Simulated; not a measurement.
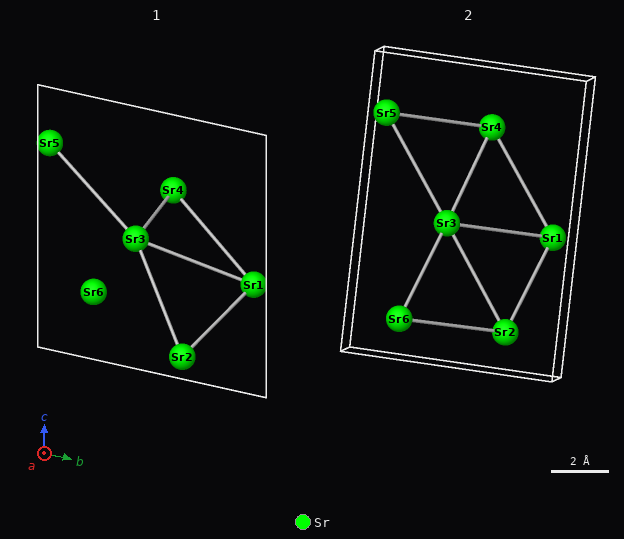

Two geometries of a crystal of Sr (built on the random type) (coarse preliminary run), drawn at one scale. One is the start of a relaxation, the other its converged end. Style: ball-and-stick. Shown: the cell of the calculation, along the a axis.

These are results of an electronic-structure code, DFT PBE, scalar-relativistic, plane waves, PAW, not measurements. Set-up: plane-wave cutoff 420 eV; k-point mesh 4 × 2 × 2; occupations gaussian; smearing width 0.1 eV; no spin polarisation; cell and atoms relaxed; force threshold 0.04 eV/Å; at most 70 steps.

> Which of the two is the end point?

Structure 2 is the relaxed one. Case: random cell without symmetry. After 14 accepted moves (15 points after the start) the energy has fallen by 5.630 eV per cell of the calculation. Largest force component: 2.2 eV/Å at the start, 0.038 eV/Å at the end. Pressure: 0.39 GPa at the start and 0.01 GPa at the end. At 1 point the geometry stayed and the basis and grid were re-selected for the new cell (energy shift of 0.6 meV per cell of the calculation at most each time). The atom that moves furthest relative to the cell is Sr6 (1.61 Å roughly along [−2 0 −1]). The drawn cell changes as follows: a 5.827 → 4.301 Å (−26.2 %), b 9.502 → 8.475 Å (−10.8 %), c 10.479 → 11.387 Å (+8.7 %), α 86.9° → 82.9°, β 117.4° → 112.0°, γ 119.0° → 120.6°; the volume changes by −24.9 %. Some distances before and after: Sr5–Sr6 7.608 → 4.180 Å, Sr1–Sr3 7.042 → 4.238 Å, Sr4–Sr6 6.631 → 4.398 Å, Sr2–Sr6 6.449 → 4.226 Å. Among the angles between lasting bonds that change: Sr1–Sr5–Sr6 173.5° → 117.0°, Sr3–Sr4–Sr3 105.7° → 61.3°, Sr2–Sr4–Sr3 137.9° → 178.7°. The space group, which depends on the tolerance, stays P1 (No. 1).

Timing: the PBE cell relaxation behind this (6 atoms in its input) took 34 s on 4 threads (processor not recorded). The program was a development build.
